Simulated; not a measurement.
# armchair GaN nanoribbon (N = 5, H edges): bands under strain

What gap, if any, does the armchair GaN nanoribbon (N = 5, H edges) have, and how does it change under strain?

Method: DFT PBE, plane waves, PAW; relaxation of a wire's period, in the first sound run; inputs show where later runs differ.

### Step 1. Set-up

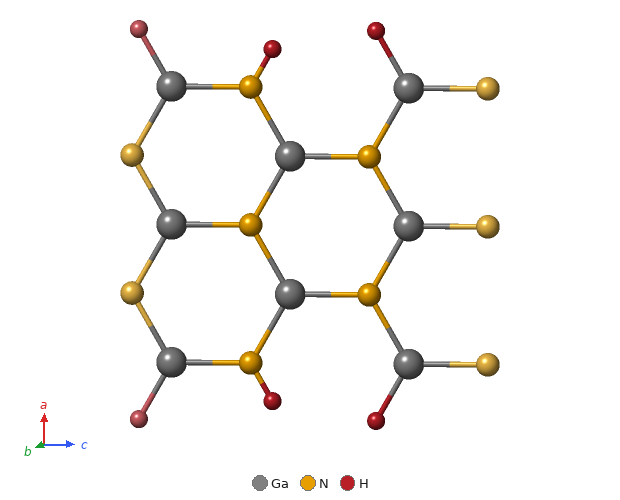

Start, viewed from the side, with the c axis across the page; gallium grey, nitrogen orange, hydrogen red. Some periodic images of atoms are drawn too.

The cell holds 14 atoms: 5 Ga, 5 N and 4 H. Cell: a = 16.059 Å, b = 7.000 Å, c = 5.550 Å, α = 90.0°, β = 90.0°, γ = 90.0°. Vacuum lies along a and b. The structure's axis is c.

As a file:

```cif
data_structure
_symmetry_space_group_name_H-M 'P 1'
_symmetry_Int_Tables_number 1
_cell_length_a 16.0590
_cell_length_b 7.0000
_cell_length_c 5.5500
_cell_angle_alpha 90.000
_cell_angle_beta 90.000
_cell_angle_gamma 90.000
_cell_volume 623.89
loop_
_atom_site_label
_atom_site_type_symbol
_atom_site_fract_x
_atom_site_fract_y
_atom_site_fract_z
_atom_site_occupancy
Ga1 Ga 0.30046 0.50000 0.00000 1
Ga2 Ga 0.49999 0.50000 0.00000 1
Ga3 Ga 0.69952 0.50000 0.00000 1
N4 N 0.30046 0.50000 0.33333 1
N5 N 0.49999 0.50000 0.33333 1
N6 N 0.69952 0.50000 0.33333 1
H7 H 0.24545 0.50000 0.42523 1
H8 H 0.75453 0.50000 0.42523 1
Ga9 Ga 0.40022 0.50000 0.50000 1
Ga10 Ga 0.59975 0.50000 0.50000 1
N11 N 0.40022 0.50000 0.83333 1
N12 N 0.59975 0.50000 0.83333 1
H13 H 0.21795 0.50000 0.86216 1
H14 H 0.78203 0.50000 0.86216 1
```

### Step 2. The relaxed wire

Band widths follow the bond lengths, so the wire is relaxed first. The atoms and the third cell vector are free; the box across stays fixed as vacuum. A Fermi-Dirac smearing is set since the result may be a metal. The pressure printed is a third of the stress's trace over the whole box, vacuum included; only the stress along the axis is relaxed.

input.yaml reads:

```yaml
crystal:
  lattice:
    - [16.059, 0.0, 0.0]
    - [0.0, 7.0, 0.0]
    - [0.0, 0.0, 5.55]
  atoms:
    - { symbol: Ga, position: [0.300455749, 0.5, 0.0] }
    - { symbol: Ga, position: [0.499988347, 0.5, 0.0] }
    - { symbol: Ga, position: [0.699520945, 0.5, 0.0] }
    - { symbol: "N", position: [0.300455749, 0.5, 0.333333333] }
    - { symbol: "N", position: [0.499988347, 0.5, 0.333333333] }
    - { symbol: "N", position: [0.699520945, 0.5, 0.333333333] }
    - { symbol: H, position: [0.245449465, 0.5, 0.425225225] }
    - { symbol: H, position: [0.754527229, 0.5, 0.425225225] }
    - { symbol: Ga, position: [0.400222048, 0.5, 0.5] }
    - { symbol: Ga, position: [0.599754646, 0.5, 0.5] }
    - { symbol: "N", position: [0.400222048, 0.5, 0.833333333] }
    - { symbol: "N", position: [0.599754646, 0.5, 0.833333333] }
    - { symbol: H, position: [0.217946323, 0.5, 0.862162162] }
    - { symbol: H, position: [0.782030371, 0.5, 0.862162162] }
kpoints:
  mp_grid: { grid: [1, 1, 15] }
scf:
  occupations: { method: fermi_dirac, width: 0.05 }
hamiltonian:
  xc: pbe
relax:
  cell: { fix: [a, b, alpha, beta, gamma] }
  max_steps: 45
  f_tol: 0.03
```

Launch:

```sh
> dft run input.yaml --threads 4 --pin off --max-ram 16384MiB --backend cpu --events-out ev --progress --plain --runs-dir out
```

Numbers of over 12 decimals in the logs are rounded to 6 here.

Output:

```text
Engine: dft, aarch64-unknown-linux-gnu
Pseudopotentials: kind: paw
Pseudopotential: Ga, paw, valence charge 13, recommended cutoff 420 eV (normal), Ga.paw
Pseudopotential: N, paw, valence charge 5, recommended cutoff 420 eV (normal), N.paw
Pseudopotential: H, paw, valence charge 1, recommended cutoff 420 eV (normal), H.paw
Functional definition: PBE
  parameter kappa = 0.804
  parameter beta = 0.066725
  exchange = pbe_x(kappa = kappa, mu = beta*pi^2/3)
  correlation = pbe_c(beta = beta)
Crystal: 14 atoms, lattice volume = 623.892 Å³
Basis set: ecut = 420 eV, 12185 PW (Γ), exchange–correlation on 216×96×80 points (8 copies of the dense FFT grid, shifted against one another)
Bands: 61, of which v1, the nominal top of the filled ones, is band 47 counted from 1 (46 counted from 0)
Symmetry: 4 space group operations
Space group: Pmm2 (ITA 25), of the structure as read, at distance tolerance 8.5e-5 Å
k-points: 8 of 15 (time reversal used)
Non-local potential: Ga, projectors of the file, l = 0: 2, l = 1: 2, l = 2: 3, l = 3: 1
Non-local potential: N, projectors of the file, l = 0: 2, l = 1: 2, l = 2: 1
Non-local potential: H, projectors of the file, l = 0: 2, l = 1: 1
PAW form: soft (Blöchl's): semilocal exchange-correlation on the pseudo side does not see the compensation charge
PAW one-centre angular grid: Ga, 590 points (default); XC on 64 Gauss nodes
PAW one-centre angular grid: N, 110 points (default); XC on 64 Gauss nodes
PAW one-centre angular grid: H, 110 points (default); XC on 64 Gauss nodes
Initial density: superposition of atomic densities (neutral atoms: chi_scale 0, normalization atom), corrected by the library's trained network
Initial wavefunctions: pseudopotential atomic-orbital guess
Functional: x = pbe(κ = 0.804, μ = 0.219515), c = pbe(β = 0.066725)
SCF iter   1: F=—  HF=-20899.236981 eV  |F-HF|=—  |Δ(HF+E_count)|=         —  Δρ=2.04e-3  dr2=1.82e-2  ethr=1.77e-3  ⟨swp⟩=6.2  Hψ=2180  notcnv=0  defer=6
preconditioner: auto → Resta (q_TF=auto, 1.990 Å⁻¹)  ε∞=1.9  [insulator: Δε(μ)=2.836 eV  Ē_g=14.836 eV  σ=0.050 eV  W_gap=1.00  n_scr=84 (ndim 8)  ℏωp=14.4 eV  f_vac=0.658  D(μ)=0.00/eV (n_scr^D=0)  ε∞_Penn≈1.9  vacuum switching on, ρ_ref=1.6e-2 e/Å³]
SCF iter   2: F=—  HF=-20899.246777 eV  |F-HF|=—  |Δ(HF+E_count)|=   9.80e-3  Δρ=8.91e-4  dr2=4.24e-3  ethr=1.94e-5  ⟨swp⟩=2.0  Hψ=754  notcnv=0  defer=66
SCF iter   3: F=—  HF=-20899.250347 eV  |F-HF|=—  |Δ(HF+E_count)|=   3.57e-3  Δρ=5.05e-4  dr2=1.22e-3  ethr=4.51e-6  ⟨swp⟩=2.0  Hψ=715  notcnv=0  defer=66
SCF iter   4: F=—  HF=-20899.250993 eV  |F-HF|=—  |Δ(HF+E_count)|=   6.46e-4  Δρ=9.93e-5  dr2=6.57e-5  ethr=1.30e-6  ⟨swp⟩=2.6  Hψ=844  notcnv=0  defer=66
SCF iter   5: F=—  HF=-20899.250965 eV  |F-HF|=—  |Δ(HF+E_count)|=   2.77e-5  Δρ=6.03e-5  dr2=2.59e-5  ethr=6.99e-8  ⟨swp⟩=2.1  Hψ=859  notcnv=0  defer=66
SCF iter   6: F=—  HF=-20899.250965 eV  |F-HF|=—  |Δ(HF+E_count)|=   4.17e-7  Δρ=1.71e-5  dr2=1.71e-6  ethr=2.75e-8  ⟨swp⟩=2.0  Hψ=564  notcnv=0  defer=66
SCF iter   7: F=—  HF=-20899.250967 eV  |F-HF|=—  |Δ(HF+E_count)|=   1.78e-6  Δρ=7.89e-6  dr2=3.67e-7  ethr=1.82e-9  ⟨swp⟩=2.0  Hψ=798  notcnv=0  defer=66
SCF iter   8: F=-20899.250967 eV  HF=-20899.250967 eV  |F-HF|=3.01e-8  |Δ(HF+E_count)|=   9.78e-8  Δρ=1.44e-6  dr2=1.03e-8  ethr=1.06e-10  ⟨swp⟩=5.0  Hψ=1716  notcnv=0
SCF 1 converged in 8 iterations: F = -20899.250967 eV  dr2 = 1.03e-8
  greatest PAW one-centre occupation: 0.996 electrons in one spin orbital (limit 2), on the Ga atom at site 0 (counted from 0), in its partial waves of l = 2
relax step   1: F+E_penalty+E_count = -20899.25096664 eV  Δ(F+E_penalty+E_count) = +0.000e0 eV  max|allowed force component| = 5.449e-1 eV/Å  Δτ_max = 0.0000 Å  P = +0.110 GPa  Ω = 623.892 Å³  fix = [a, b, alpha, beta, gamma]  reactions: a +0.065, b +0.176 GPa  (8 SCF iters, dr2 threshold 1.00e-7 eV, accepted)
Crystal: 14 atoms, lattice volume = 625.214 Å³
Basis set: ecut = 420 eV, 12201 PW (Γ), exchange–correlation on 216×96×80 points (8 copies of the dense FFT grid, shifted against one another)
Initial density: handed on by an earlier stage of this run
Initial wavefunctions: those handed on with the density
iter 1 solved again at ethr=8.33e-5 eV; its pass at ethr=3.10e-3 eV (dr2=7.83e-2 eV) is discarded
SCF iter   1: F=—  HF=-20899.359983 eV  |F-HF|=—  |Δ(HF+E_count)|=         —  Δρ=4.12e-3  dr2=8.36e-2  ethr=8.33e-5  ⟨swp⟩=2.1  Hψ=2324  notcnv=0
preconditioner: auto → Resta (q_TF=auto, 1.989 Å⁻¹)  ε∞=1.9  [insulator: Δε(μ)=2.898 eV  Ē_g=14.822 eV  σ=0.050 eV  W_gap=1.00  n_scr=84 (ndim 8)  ℏωp=14.4 eV  f_vac=0.657  D(μ)=0.00/eV (n_scr^D=0)  ε∞_Penn≈1.9  vacuum switching on, ρ_ref=1.6e-2 e/Å³]
SCF iter   2: F=—  HF=-20899.338375 eV  |F-HF|=—  |Δ(HF+E_count)|=   2.16e-2  Δρ=1.92e-3  dr2=1.21e-2  ethr=8.33e-5  ⟨swp⟩=2.5  Hψ=745  notcnv=0
SCF iter   3: F=—  HF=-20899.337518 eV  |F-HF|=—  |Δ(HF+E_count)|=   8.57e-4  Δρ=9.53e-4  dr2=5.43e-3  ethr=1.28e-5  ⟨swp⟩=2.1  Hψ=863  notcnv=0
SCF iter   4: F=—  HF=-20899.336538 eV  |F-HF|=—  |Δ(HF+E_count)|=   9.80e-4  Δρ=2.84e-4  dr2=2.81e-4  ethr=5.78e-6  ⟨swp⟩=2.0  Hψ=771  notcnv=0
SCF iter   5: F=—  HF=-20899.336486 eV  |F-HF|=—  |Δ(HF+E_count)|=   5.25e-5  Δρ=9.89e-5  dr2=5.11e-5  ethr=2.99e-7  ⟨swp⟩=2.0  Hψ=747  notcnv=0
SCF iter   6: F=—  HF=-20899.336484 eV  |F-HF|=—  |Δ(HF+E_count)|=   1.13e-6  Δρ=2.64e-5  dr2=3.10e-6  ethr=5.44e-8  ⟨swp⟩=2.0  Hψ=735  notcnv=0
SCF iter   7: F=-20899.336486 eV  HF=-20899.336486 eV  |F-HF|=1.14e-8  |Δ(HF+E_count)|=   1.44e-6  Δρ=9.31e-6  dr2=4.95e-7  ethr=1.49e-9  ⟨swp⟩=5.0  Hψ=1706  notcnv=0
SCF 2 converged in 7 iterations: F = -20899.336486 eV  dr2 = 4.95e-7
relax step   2: F+E_penalty+E_count = -20899.33648589 eV  Δ(F+E_penalty+E_count) = -8.552e-2 eV  max|allowed force component| = 2.347e-1 eV/Å  Δτ_max = 0.0503 Å  P = +0.045 GPa  Ω = 625.214 Å³  energy of the carried Pulay correction = -8.330e-4 eV  fix = [a, b, alpha, beta, gamma]  reactions: a +0.005, b +0.175 GPa  (7 SCF iters, dr2 threshold 1.40e-6 eV, accepted)
Crystal: 14 atoms, lattice volume = 626.477 Å³
Basis set: ecut = 420 eV, 12229 PW (Γ), exchange–correlation on 216×96×80 points (8 copies of the dense FFT grid, shifted against one another)
iter 1 solved again at ethr=1.56e-5 eV; its pass at ethr=3.10e-3 eV (dr2=1.47e-2 eV) is discarded
SCF iter   1: F=—  HF=-20899.347375 eV  |F-HF|=—  |Δ(HF+E_count)|=         —  Δρ=1.62e-3  dr2=1.26e-2  ethr=1.56e-5  ⟨swp⟩=2.9  Hψ=2064  notcnv=0
preconditioner: auto → Resta (q_TF=auto, 1.989 Å⁻¹)  ε∞=1.9  [insulator: Δε(μ)=2.903 eV  Ē_g=14.809 eV  σ=0.050 eV  W_gap=1.00  n_scr=84 (ndim 8)  ℏωp=14.4 eV  f_vac=0.657  D(μ)=0.00/eV (n_scr^D=0)  ε∞_Penn≈1.9  vacuum switching on, ρ_ref=1.6e-2 e/Å³]
SCF iter   2: F=—  HF=-20899.344219 eV  |F-HF|=—  |Δ(HF+E_count)|=   3.16e-3  Δρ=7.01e-4  dr2=1.63e-3  ethr=1.34e-5  ⟨swp⟩=2.0  Hψ=634  notcnv=0
SCF iter   3: F=—  HF=-20899.344147 eV  |F-HF|=—  |Δ(HF+E_count)|=   7.21e-5  Δρ=3.71e-4  dr2=8.50e-4  ethr=1.73e-6  ⟨swp⟩=2.0  Hψ=855  notcnv=0
SCF iter   4: F=—  HF=-20899.343938 eV  |F-HF|=—  |Δ(HF+E_count)|=   2.09e-4  Δρ=1.07e-4  dr2=3.96e-5  ethr=9.05e-7  ⟨swp⟩=2.0  Hψ=644  notcnv=0
SCF iter   5: F=—  HF=-20899.343945 eV  |F-HF|=—  |Δ(HF+E_count)|=   7.55e-6  Δρ=3.23e-5  dr2=5.83e-6  ethr=4.21e-8  ⟨swp⟩=2.0  Hψ=849  notcnv=0
SCF iter   6: F=-20899.343945 eV  HF=-20899.343946 eV  |F-HF|=2.43e-7  |Δ(HF+E_count)|=   4.32e-7  Δρ=1.18e-5  dr2=7.90e-7  ethr=1.49e-9  ⟨swp⟩=5.0  Hψ=1715  notcnv=0
SCF 3 converged in 6 iterations: F = -20899.343945 eV  dr2 = 7.90e-7
relax step   3: F+E_penalty+E_count = -20899.34394546 eV  Δ(F+E_penalty+E_count) = -7.460e-3 eV  max|allowed force component| = 5.356e-2 eV/Å  Δτ_max = 0.0227 Å  P = +0.056 GPa  Ω = 626.477 Å³  energy of the carried Pulay correction = -1.627e-3 eV  fix = [a, b, alpha, beta, gamma]  reactions: a +0.028, b +0.174 GPa  (6 SCF iters, dr2 threshold 1.40e-6 eV, accepted)
[...]
relax step   4: F+E_penalty+E_count = -20899.34412894 eV  Δ(F+E_penalty+E_count) = -1.835e-4 eV  max|allowed force component| = 2.378e-2 eV/Å  Δτ_max = 0.0036 Å  P = +0.058 GPa  Ω = 626.667 Å³  energy of the carried Pulay correction = -1.747e-3 eV  fix = [a, b, alpha, beta, gamma]  reactions: a -0.011, b +0.173 GPa  (5 SCF iters, dr2 threshold 1.79e-7 eV, accepted)
Initial wavefunctions: pseudopotential atomic-orbital guess (no wavefunctions were taken with the density)
iter 1 solved again at ethr=1.30e-7 eV; its pass at ethr=3.10e-3 eV (dr2=1.22e-4 eV) is discarded
SCF iter   1: F=—  HF=-20899.342057 eV  |F-HF|=—  |Δ(HF+E_count)|=         —  Δρ=7.34e-5  dr2=1.07e-6  ethr=1.30e-7  ⟨swp⟩=3.9  Hψ=3547  notcnv=0
preconditioner: auto → Resta (q_TF=auto, 1.989 Å⁻¹)  ε∞=1.9  [insulator: Δε(μ)=2.915 eV  Ē_g=14.802 eV  σ=0.050 eV  W_gap=1.00  n_scr=84 (ndim 8)  ℏωp=14.4 eV  f_vac=0.657  D(μ)=0.00/eV (n_scr^D=0)  ε∞_Penn≈1.9  vacuum switching on, ρ_ref=1.6e-2 e/Å³]
SCF iter   2: F=—  HF=-20899.344526 eV  |F-HF|=—  |Δ(HF+E_count)|=   2.47e-3  Δρ=3.68e-5  dr2=2.96e-7  ethr=1.14e-9  ⟨swp⟩=3.0  Hψ=938  notcnv=0
SCF iter   3: F=—  HF=-20899.345501 eV  |F-HF|=—  |Δ(HF+E_count)|=   9.75e-4  Δρ=1.54e-5  dr2=5.74e-8  ethr=3.15e-10  ⟨swp⟩=3.0  Hψ=892  notcnv=0
SCF iter   4: F=—  HF=-20899.345800 eV  |F-HF|=—  |Δ(HF+E_count)|=   2.99e-4  Δρ=9.25e-7  dr2=4.67e-9  ethr=6.11e-11  ⟨swp⟩=3.0  Hψ=939  notcnv=0
SCF iter   5: F=—  HF=-20899.345803 eV  |F-HF|=—  |Δ(HF+E_count)|=   2.34e-6  Δρ=6.71e-7  dr2=3.21e-9  ethr=4.96e-12  ⟨swp⟩=3.0  Hψ=908  notcnv=0
SCF iter   6: F=—  HF=-20899.345803 eV  |F-HF|=—  |Δ(HF+E_count)|=   2.80e-8  Δρ=2.12e-7  dr2=3.76e-10  ethr=3.42e-12  ⟨swp⟩=2.1  Hψ=847  notcnv=0
SCF iter   7: F=-20899.345803 eV  HF=-20899.345803 eV  |F-HF|=7.28e-12  |Δ(HF+E_count)|=  1.46e-10  Δρ=4.90e-8  dr2=1.02e-11  ethr=1.00e-12  ⟨swp⟩=5.0  Hψ=1646  notcnv=0
SCF 5 converged in 7 iterations: F = -20899.345803 eV  dr2 = 1.02e-11
  greatest PAW one-centre occupation: 0.996 electrons in one spin orbital (limit 2), on the Ga atom at site 2 (counted from 0), in its partial waves of l = 2
relax step   5: F+E_penalty+E_count = -20899.34580254 eV  Δ(F+E_penalty+E_count) = -1.674e-3 eV  max|allowed force component| = 2.392e-2 eV/Å  Δτ_max = 0.0000 Å  P = +0.061 GPa  Ω = 626.667 Å³  fix = [a, b, alpha, beta, gamma]  reactions: a -0.014, b +0.184 GPa  stress off target by 1.26e-2 GPa on what of the cell is left free  SCF on the basis re-selected at this cell (its energy is not comparable with the rows above)  (7 SCF iters)
basis re-selected at this cell: Δ(F+E_penalty+E_count) = -1.674e-3 eV, ΔP = +0.003 GPa vs the last step (what re-selecting the basis moved, of the pressure what is left beyond the Pulay correction that the steps carried, after the strain that the cell walked since its last selection, with what the two solves' SCF thresholds leave and, on support functions, any second-order correction that the steps lacked; it is no m [...]
SCF converged after 7 iterations
Free energy (F): -20899.345803 eV
Harris-Foulkes:  -20899.345803 eV  (|F-HF|=7.28e-12)
Internal energy: -20899.345803 eV  (E = F + TS)
E sigma→0 (E₀):  -20899.345803 eV
Fermi energy:    -1.104474 eV
--- Per-component energies (eV) ---
  E_band       = -1134.280079
  E_kinetic    = 1278.300746
  E_local      = -33031.146523  (includes V_loc(G=0)·N_el)
  E_nonlocal   = 2367.448884
  E_hartree    = 15562.922500
  E_xc         = -673.824811
  E_vxc        = -707.382358  (∫ρ·V_xc dr)
  E_paw        = -10591.124007  (= ΣΔE_a)
  E_vpaw       = -2167.340637  (= ΣTr[D̂ρ^β])
  E_aug_tail   = -0.005242  (compensation charges beyond the density's cutoff)
  E_ewald      = 4188.082651
  E_smearing   = -0.000000  (= −TS)
  E_closure    = -0.000000  (closes the sum)
  Σ components = -20899.345803   (vs F -20899.345803, Δ=0.00e0)
--- Forces (eV/Å), atoms counted from 1 ---
  atom   1  Ga    -0.00315326     0.00000000    -0.00671575
  atom   2  Ga     0.00000000     0.00000000    -0.00154689
  atom   3  Ga     0.00315326     0.00000000    -0.00671575
  atom   4  N     -0.01205950     0.00000000     0.02391587
  atom   5  N      0.00000000     0.00000000     0.00331990
  atom   6  N      0.01205950     0.00000000     0.02391587
  atom   7  H      0.01681481     0.00000000    -0.01583037
  atom   8  H     -0.01681481     0.00000000    -0.01583037
  atom   9  Ga     0.00356394     0.00000000    -0.00524202
  atom  10  Ga    -0.00356394     0.00000000    -0.00524202
  atom  11  N      0.00229824     0.00000000     0.00438227
  atom  12  N     -0.00229824     0.00000000     0.00438227
  atom  13  H      0.00002810     0.00000000    -0.00139657
  atom  14  H     -0.00002810     0.00000000    -0.00139657
  max |Σ_I F_I| component: 1.48e-7 eV/Å
--- Stress (GPa, compression-positive) ---
       -0.013582       0.000000       0.000000
        0.000000       0.184156       0.000000
        0.000000       0.000000       0.012632
  P = ⅓ Tr σ = 0.0611 GPa (0.611 kbar)
--- Relaxed structure (4 steps of the walk, 4 accepted, 1 SCFs on fresh bases) ---
  F+E_penalty+E_count = -20899.34580254 eV   max|allowed force component| = 2.392e-2 eV/Å   (the final SCF, on the basis selected at the relaxed cell)
  cell:  # Å, volume = 626.6673 Å³
    - [16.059, 0.0, 0.0]
    - [0.0, 7.0, 0.0]
    - [0.0, 0.0, 5.574687]
  atoms:
    - { symbol: Ga, position: [0.298652, 0.5, -0.00189783] }
    - { symbol: Ga, position: [0.499988347, 0.5, 0.00566172] }
    - { symbol: Ga, position: [0.701325, 0.5, -0.00189783] }
    - { symbol: N, position: [0.304276, 0.5, 0.326470] }
    - { symbol: N, position: [0.499988347, 0.5, 0.338204] }
    - { symbol: N, position: [0.695701, 0.5, 0.326470] }
    - { symbol: H, position: [0.249482, 0.5, 0.418613] }
    - { symbol: H, position: [0.750495, 0.5, 0.418613] }
    - { symbol: Ga, position: [0.400535, 0.5, 0.506127] }
    - { symbol: Ga, position: [0.599441, 0.5, 0.506127] }
    - { symbol: N, position: [0.399773, 0.5, 0.838572] }
    - { symbol: N, position: [0.600204, 0.5, 0.838572] }
    - { symbol: H, position: [0.214260, 0.5, 0.860903] }
    - { symbol: H, position: [0.785716, 0.5, 0.860903] }
```

The job ended after 35 s (4 threads of Arm Neoverse V1, shared host; peak memory 1.1 GiB; 2.2 min of CPU time).

Step by step:

```tsv
step	energy less that of the first step (eV)	largest force component (eV/Å)	pressure (GPa)	volume (Å³)
1	0.0000	0.5449	0.11	623.89
2	-0.0855	0.2347	0.05	625.21
3	-0.0930	0.0536	0.06	626.48
4	-0.0932	0.0238	0.06	626.67
5*	-0.0948	0.0239	0.06	626.67
```

Relaxation steps marked * repeat the geometry before them on a plane-wave basis chosen anew for their cell, so energy and pressure can jump there.

The run keeps the 4 symmetry operations that it works with, so distortions that break them were not tested.

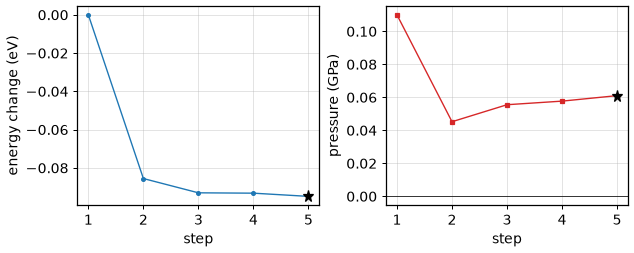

Energy and pressure along the relaxation. Stars mark steps on a basis chosen anew.

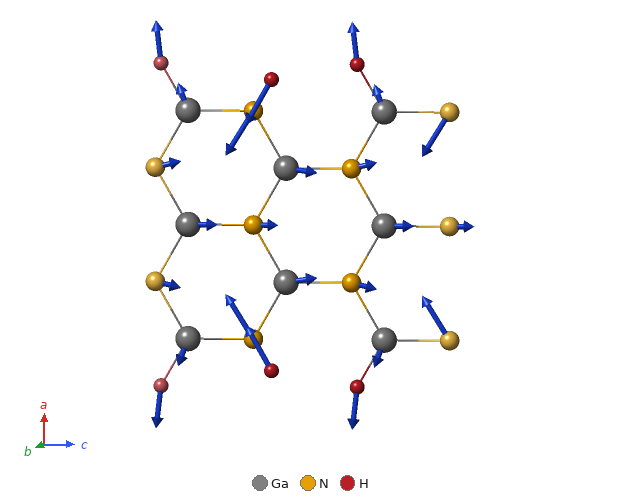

Displacements in the relaxation, exaggerated, measured against the changing cell; the longest in the cell stands for 0.07 Å. Some periodic images of atoms are drawn too.

```tsv
cell as run	before	after	change
c (Å)	5.550	5.575	+0.4 %
```

The atoms that moved most (Å, along periodic axes as changes of fractional coordinates times the final cell, across vacuum about the mean position):

```tsv
atom	dx	dy	dz	length
H7	0.065	0.000	-0.037	0.075
H8	-0.065	0.000	-0.037	0.075
N4	0.061	0.000	-0.038	0.072
N6	-0.061	0.000	-0.038	0.072
H13	-0.059	0.000	-0.007	0.060
H14	0.059	0.000	-0.007	0.060
Ga10	-0.005	0.000	0.034	0.035
Ga9	0.005	0.000	0.034	0.035
```

The relaxed structure:

```cif
data_structure
_symmetry_space_group_name_H-M 'P 1'
_symmetry_Int_Tables_number 1
_cell_length_a 16.0590
_cell_length_b 7.0000
_cell_length_c 5.5747
_cell_angle_alpha 90.000
_cell_angle_beta 90.000
_cell_angle_gamma 90.000
_cell_volume 626.67
loop_
_atom_site_label
_atom_site_type_symbol
_atom_site_fract_x
_atom_site_fract_y
_atom_site_fract_z
_atom_site_occupancy
Ga1 Ga 0.29865 0.50000 0.99810 1
Ga2 Ga 0.49999 0.50000 0.00566 1
Ga3 Ga 0.70132 0.50000 0.99810 1
N4 N 0.30428 0.50000 0.32647 1
N5 N 0.49999 0.50000 0.33820 1
N6 N 0.69570 0.50000 0.32647 1
H7 H 0.24948 0.50000 0.41861 1
H8 H 0.75050 0.50000 0.41861 1
Ga9 Ga 0.40054 0.50000 0.50613 1
Ga10 Ga 0.59944 0.50000 0.50613 1
N11 N 0.39977 0.50000 0.83857 1
N12 N 0.60020 0.50000 0.83857 1
H13 H 0.21426 0.50000 0.86090 1
H14 H 0.78572 0.50000 0.86090 1
```

Numbers from this step:

```yaml
cell_length_along_the_wire: 5.575 Å
```

The cell's length comes to 5.575 Å with spin left out.

(Part 1 of 3 ends here.)

[Logs are printed without paths, hosts, clocks, repeated set-up lines and the standing remarks that a program may print on its own settings, such as how far it seeks lower states.]

[Hosts, paths, dates, database ids (printed as entryN), source tags and the programs' standing remarks are cut or masked in the printed files.]
